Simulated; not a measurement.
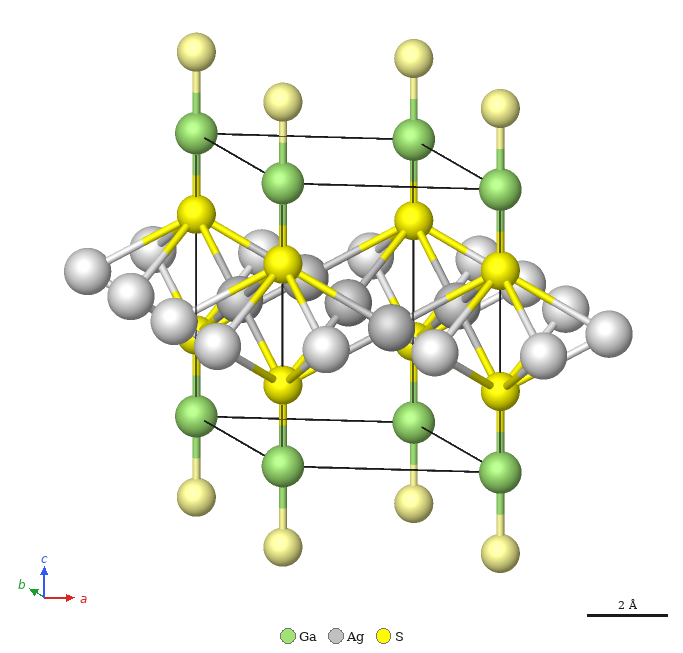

Shown here is a ball-and-stick view of the crystal, taken slightly off an axis. The edges of the conventional unit cell are marked. Atoms of adjacent cells appear where they bond to atoms in the box, in fainter colours. Cell: a = 5.53 Å, b = 5.53 Å, c = 7.38 Å, α = 90.00°, β = 90.00°, γ = 120.00°.

It goes back to a random cell made by a generator, so it need not be a real form of the compound. Earlier steps of the study may have refined or changed the cell and positions. The program was used for an electronic-structure calculation on it.

> Caption:

It has the composition GaAg3S2. Its lattice is primitive hexagonal, its space group P6/mmm (No. 191). With Z = 1, the cell contains 1 Ga, 3 Ag, 2 S. Around each Ga lie two S in a linear arrangement at about 2.1 Å. S bonds to six Ag and one Ga (about 3.2 Å to Ag, 2.1 Å to Ga). Some metal-metal contacts may not be counted. The bonds build a three-dimensional framework.

All computed values are from DFT PBE, scalar-relativistic, plane waves, PAW. Settings: a 420 eV plane-wave basis, 12×12×6 k-points, Gaussian smearing of 0.1 eV, no spin polarisation.

> Does it come out as a metal, or with a gap?

No gap: in this calculation bands cross the Fermi level.

> Give the Bader charge of each element.

Ga +0.93 e; Ag +0.14 e; S -0.67 e.

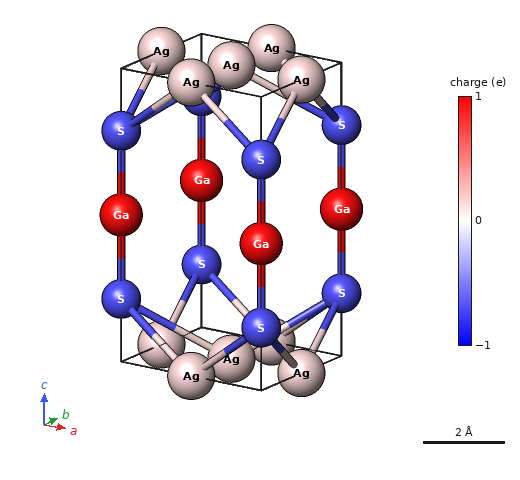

The atoms coloured by those charges. The run's cell of 6 atoms is drawn, so axes and origin can differ from the first picture.

> Is this the optimised geometry for these settings?

Yes. All forces vanish to within 0.01 eV/Å. The pressure is 0.0 GPa, close to zero.

The PBE single point behind this (6 atoms in its input) needed 2.4 min on one thread of AMD EPYC 7R13 (Zen 3), with a peak memory of 1.2 GiB. The command was `dft run input.yaml --threads 1 --pin off --max-ram 2560MiB --backend cpu --events-out ev --progress --plain --runs-dir out`. The host was shared, so the time is rough. The program was a development build.
